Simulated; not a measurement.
System: CdS.

Calculation: relaxed lattice of one prototype by several density functionals, zero stress, symmetry kept, spin-unpolarised plane waves.

```
            setting     value
          prototype  rocksalt
      atoms in cell         2
periodic directions         3
```

Describe the result: the volume per atom by functional. The cases: PBEsol; HSE06; LDA; r2SCAN; PBE.

The least value, 19.028 Å³, is that of LDA, and the largest, 20.736 Å³, that of PBE. In rising order: LDA (19.028), PBEsol (19.655), HSE06 (20.274), r2SCAN (20.274), PBE (20.736), in Å³. The lattice constant a, in Å, is 5.397 for PBEsol, 5.454 for HSE06, 5.339 for LDA, 5.454 for r2SCAN and 5.495 for PBE.

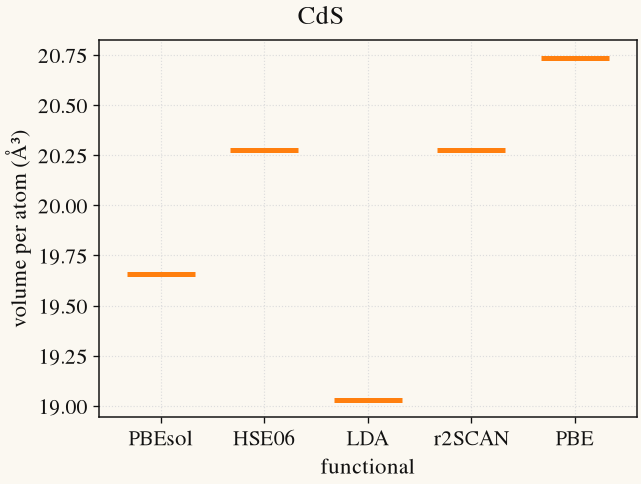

Time and hardware: 5 timed runs behind this (inputs of 2 atoms) took 3.2 to 29 s of wall time each (median 3.9 s), on 2 threads of Arm Neoverse V1. The hosts were shared, so the times are rough. The program was a development build.
